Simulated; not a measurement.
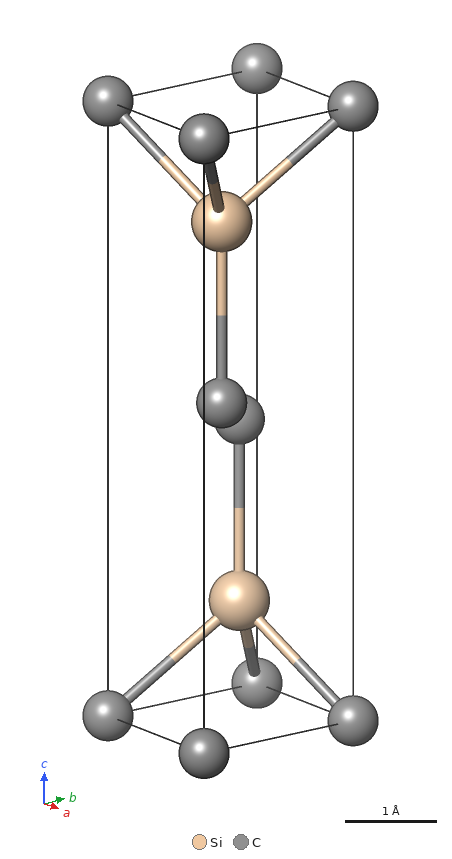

The figure gives a ball-and-stick picture of the atoms, viewed slightly off an axis. The wireframe shows the conventional unit cell. Cell: a = 2.72 Å, b = 2.72 Å, c = 6.86 Å, α = 90.00°, β = 90.00°, γ = 120.00°.

The cell started as a structure type filled with these elements by a generator (whether the compound takes this form wasn't checked). Earlier steps of the study, as a rule a relaxation of our own, may have changed the cell and positions, so they can lie some per cent off the listed ones. A calculation with the program used it as input.

### Caption:

Formula: Si₂C₃. It belongs to space group P-3m1 (No. 164) and has a primitive hexagonal lattice. Counting shared atoms by their share gives 2 Si, 3 C, or 5 atoms. The neighbours of Si are four C at about 2.0 Å. C takes two kinds of site: 2d with three C and one Si in a distorted tetrahedral arrangement (about 1.6 Å to C, 2.0 Å to Si); 1a with six Si in an octahedral arrangement at about 2.0 Å. The bonds build a three-dimensional framework.

All computed values are from the program, DFT PBE, scalar-relativistic, plane waves, PAW. Settings: an energy cutoff of 420 eV, an 18×18×6 sampling of the Brillouin zone, Gaussian smearing of 0.1 eV, no spin polarisation.

### Is the electronic structure metallic or gapped?

No gap: in this calculation bands cross the Fermi level.

### How are the electrons shared out in a Bader analysis?

Si +1.98 e; C -2.99 to -0.49 e.

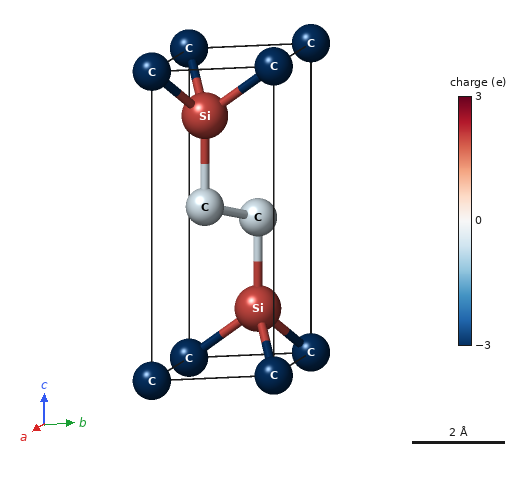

The atoms coloured by those charges. The run's cell of 5 atoms is drawn.

### Can this geometry be taken as optimised?

Yes. All forces vanish to within 0.01 eV/Å. The pressure is 0.0 GPa, close to zero.

The PBE single point behind this (5 atoms in its input) took 2.6 min on one thread of AMD EPYC (Zen 3), with a peak memory of 0.5 GiB. The command was `dft run input.yaml --threads 1 --pin off --max-ram 2560MiB --backend cpu --events-out ev --progress --plain --runs-dir out`. The host was shared, so the time is rough. The program was a development build.
